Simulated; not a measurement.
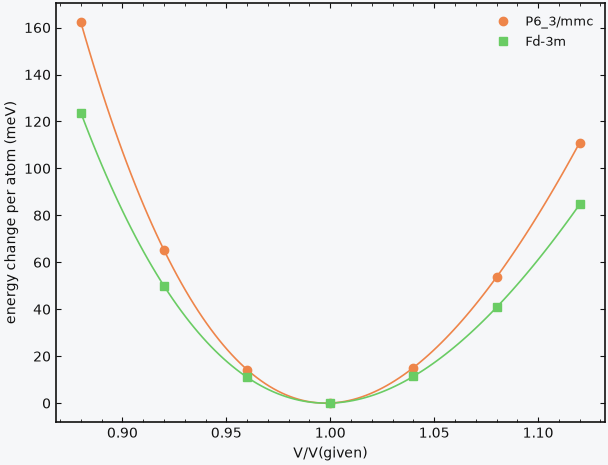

The figure shows the energy change per atom against V/V(given), with one curve for each structure, for Fe. Each energy curve has its own zero, so the curves don't rank the structures.

Method: plane-wave DFT, scalar-relativistic PAW made under PBE with cores redone for the functional, no dispersion; the given relaxed cell is scaled uniformly, energy at zero smearing counts from the unscaled cell, pressure at the given Fermi-Dirac smearing is positive in compression. Level: PBE, no spin polarisation.

```json
{"setting": "wave cutoff", "value": "420 eV"}
{"setting": "smearing width", "value": "0.1 eV"}
```

Settings that differ: P6_3/mmc: k mesh 17×17×5; Fd-3m: k mesh 13×13×13; V(given) differs: P6_3/mmc 10.26 Å³/atom, Fd-3m 14.49 Å³/atom.

Tabulate the plotted points.

P6_3/mmc:
```tsv
V/V(given)	energy change per atom (meV)
0.88	162
0.92	65
0.96	14
1.00	0
1.04	15
1.08	54
1.12	111
```

Fd-3m:
```tsv
V/V(given)	energy change per atom (meV)
0.88	124
0.92	50
0.96	11
1.00	0
1.04	11
1.08	41
1.12	85
```

Caveats: held non-magnetic: a magnetic state may lie lower.

Timing: 14 timed runs behind this (PBE equation of state; inputs of 2 to 4 atoms) took 3.5 to 15 s of wall time each (median 7.1 s), on one thread of Intel Xeon Platinum 8259CL (Skylake/Cascade Lake). The hosts were shared with other jobs. The program was a development build.
